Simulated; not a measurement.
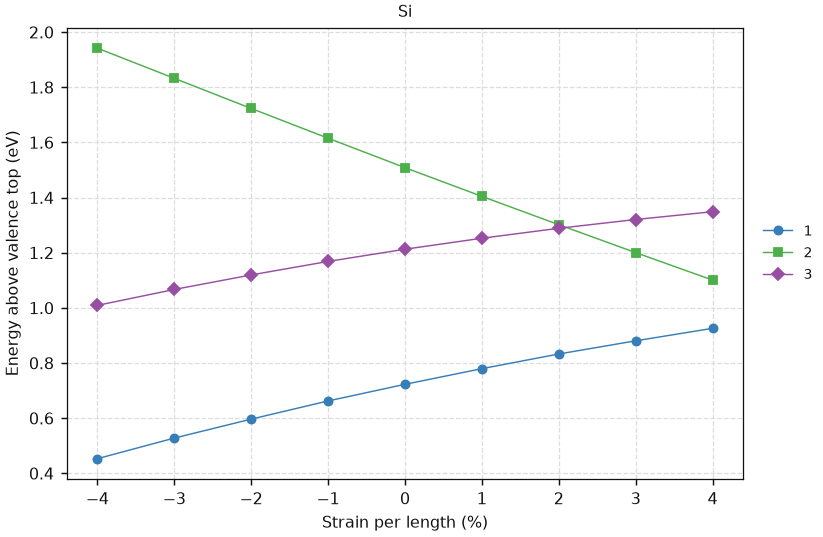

Lowest conduction level at each named k point, counted from the valence-band top at Γ. The names follow the standardised cell of this lattice; in reduced coordinates of the cell that was run, X is (0.5, 0, 0.5), U is (0.625, 0.25, 0.625) and L is (0.5, 0.5, 0.5). The curves are numbered.

System: diamond-type Si, space group Fd-3m (No. 227), 2 atoms in the primitive cell, relaxed with r2SCAN; unstrained, cubic a = 5.444 Å. All lengths are scaled by the strain listed; symmetry fixes the atoms. Points keep the names and reduced coordinates of the unstrained primitive cell. Computed with an electronic-structure code: PBE, built-in PAW set, no spin polarisation, no spin-orbit coupling, 8×8×8 k mesh, 420 eV cutoff.

Q: Which curve belongs to which k point: L, U and X?

A: 1 is X; 2 is L; 3 is U. X rises by 0.48 eV, U rises by 0.34 eV and L falls by 0.84 eV.

Q: Which of these conduction levels is lowest, and does that change?

A: The lowest is the one at X, over the whole range.

The smallest gap over all k points computed is 0.34, 0.40, 0.47, 0.53, 0.58, 0.64, 0.68, 0.73 and 0.77 eV in turn; it lies up to 0.15 eV under the lowest value plotted. LDA, GGA and most meta-GGA functionals understate gaps. Γ is left out: the lowest level there has a kink along the series, as when two levels cross.

Cost: 9 timed runs behind this (PBE single point; inputs of 2 atoms) took 0.46 to 0.62 s of wall time each (median 0.56 s), on 2 threads of AMD EPYC 7R13 (Zen 3). Launch command: `dft run input.yaml --threads 2 --pin off --max-ram 29491MiB --backend cpu --events-out ev --progress --plain --runs-dir out`. The hosts were shared, and the program was a development build.
